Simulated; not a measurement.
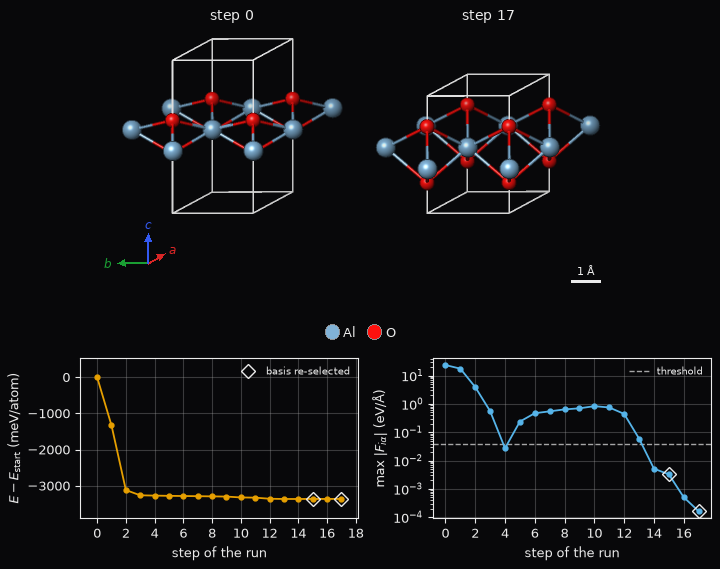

First and last geometry of a relaxation of solid AlO2 (a generated structure, set up in P-6m2) (coarse preliminary run), with the history of the run. A ball-and-stick model of the cell of the calculation, seen from a free direction.

Level of theory: DFT PBE, scalar-relativistic, plane waves, PAW. (plane-wave cutoff 420 eV; k-point mesh 6 × 6 × 4; occupations gaussian; smearing width 0.1 eV; no spin polarisation; cell and atoms relaxed; force threshold 0.04 eV/Å; at most 70 steps)

> What do the curves and the structures tell?

It converged. The energy falls by 3363 meV per atom in 15 accepted moves (17 points after the start). Largest force component: 24 eV/Å at the start, 0.00016 eV/Å at the end. The pressure goes from 95.45 to −0.01 GPa. The SCF was repeated twice at an unchanged geometry on a basis and grid sized afresh for the cell, which shifted the energy by 1.4 meV per atom at most. The largest moves relative to the cell, 0.56 Å, are those of O atoms. Al stays in place. Cell: a = b 2.803 → 2.853 Å (+1.8 %), c 5.594 → 4.288 Å (−23.3 %). Volume −20.6 %. Some distances before and after: O–O 1.205 → 2.052 Å, Al–O 1.727 → 1.941 Å. Near contacts open: O–O (1.20 → 2.05 Å). Bond angles that change, for instance: O–Al–O 108.5° → 94.6°, Al–O–Al 108.5° → 94.6°, O–Al–O 124.1° → 129.8°. The space group stays P-6m2 (No. 187). Cost: 24 s on 1 thread of Arm Neoverse V1, with other jobs on the host, peak memory 0.28 GiB.

```
step  E − E(0), meV/atom  largest force component, eV/Å  pressure, GPa  volume, Å³/atom                      note
   0                0.00                        23.6092          95.45           12.687                          
   1            -1331.10                        17.6121          54.00           13.693                          
   2            -3117.38                         3.9471           2.77           14.515                          
   3            -3262.26                         0.5591          -2.06           13.437                          
   4            -3270.34                         0.0273           0.49           13.036                          
   5            -3277.26                         0.2387           1.39           12.560                          
   6            -3281.74                         0.4708           2.59           12.228                          
   7            -3286.44                         0.5481           3.09           11.992                          
   8            -3291.85                         0.6419           3.63           11.753                          
   9            -3297.57                         0.7015           3.98           11.546                          
  10            -3321.31                         0.8348           4.79           10.879                          
  11            -3326.73                         0.7508           4.06           10.828                          
  12            -3357.36                         0.4458           0.98           10.355                          
  13            -3363.73                         0.0602           0.00           10.144                          
  14            -3363.92                         0.0052          -0.02           10.118                          
  15            -3362.53                         0.0033          -0.32           10.118  same geometry, new basis
  16            -3362.81                         0.0005           0.02           10.074                          
  17            -3362.55                         0.0002          -0.01           10.074  same geometry, new basis
```

Limits of the set-up: the k-point mesh may be coarse for a cell with partly filled bands; an odd number of electrons was run without spin polarisation, which fails if the electron would localise.
